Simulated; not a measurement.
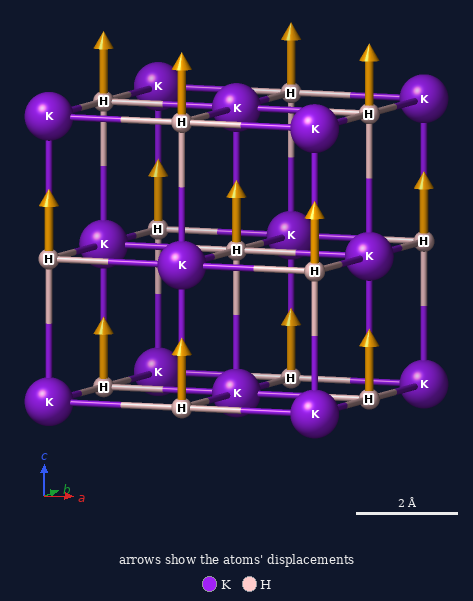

The lowest optical mode of a crystal of KH (a generated structure), space group Fm-3m (No. 225), at the zone centre. Displacements are drawn as orange arrows; their common scale and sign are arbitrary. A ball-and-stick model of the conventional cell (4 times the calculation's cell), seen from a free direction. Lengths and directions refer to the drawn axes.

The calculation used DFT PBE, scalar-relativistic, plane waves, PAW. Settings: plane-wave cutoff 420 eV; k-point mesh 8 × 8 × 8; occupations fixed; no spin polarisation.

Frequencies are those without the non-analytic (LO–TO) term.

Question: Is the structure stable against all modes at this point?

Answer: Yes: this softest mode has a real frequency, and so have all others here. That speaks for this wave vector alone: the rest of the zone isn't judged here. This is the T₁u mode (triply degenerate; one member of the set is drawn) at 434 cm⁻¹, the only optical level, infrared-active by symmetry. The K atoms hardly move; the H sublattice moves as a whole against them, along c; it stretches short H–K bonds (2.85 Å); the kinetic energy is shared as H 97 %, K 3 %.

Time and hardware: the PBE phonon run behind this needed 3.4 min on one thread of Intel Xeon 6975P-C (Granite Rapids), with a peak memory of 0.9 GiB. Launch command: `dft run input.yaml --threads 1 --pin off --max-ram 3072MiB --backend cpu --events-out ev --progress --plain --runs-dir out`. The host was shared with other jobs. The program was a development build.
